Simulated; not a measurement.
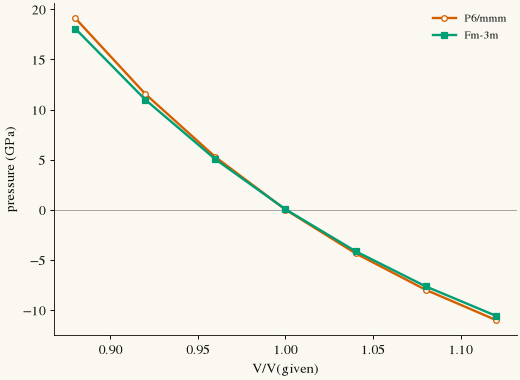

The figure shows the pressure against V/V(given), with one curve for each structure, for Ti.

How it was computed, with an electronic-structure code: plane-wave DFT, scalar-relativistic PAW made under PBE with cores redone for the functional, no dispersion; the given relaxed cell is scaled uniformly, energy at zero smearing counts from the unscaled cell, pressure at the given Fermi-Dirac smearing is positive in compression. Level: PBEsol, no spin polarisation.

- wave cutoff: 420 eV
- smearing width: 0.1 eV

Settings that differ: P6/mmm: k mesh 9×9×13; Fm-3m: k mesh 22×22×22; V(given) differs: P6/mmm 16.48 Å³/atom, Fm-3m 16.71 Å³/atom.

**Order the curves by fitted bulk modulus, smallest first.**

Fm-3m 115, P6/mmm 120 GPa.

**For P6/mmm: read off the course of the pressure.**

It falls from 19.11 GPa at V/V(given) 0.88 to −10.98 GPa at 1.12, and changes sign near 1.00.

The computed values:

P6/mmm:
```tsv
V/V(given)	pressure (GPa)
0.88	19.11
0.92	11.55
0.96	5.26
1.00	0.02
1.04	-4.34
1.08	-7.97
1.12	-10.98
```

Fm-3m:
```tsv
V/V(given)	pressure (GPa)
0.88	18.07
0.92	10.98
0.96	5.04
1.00	0.05
1.04	-4.13
1.08	-7.63
1.12	-10.56
```

Timing: 14 timed runs behind this (PBEsol equation of state) needed 1.7 to 3.1 s of wall time each (median 2 s), on 2 threads (processor not recorded). The program was a development build.
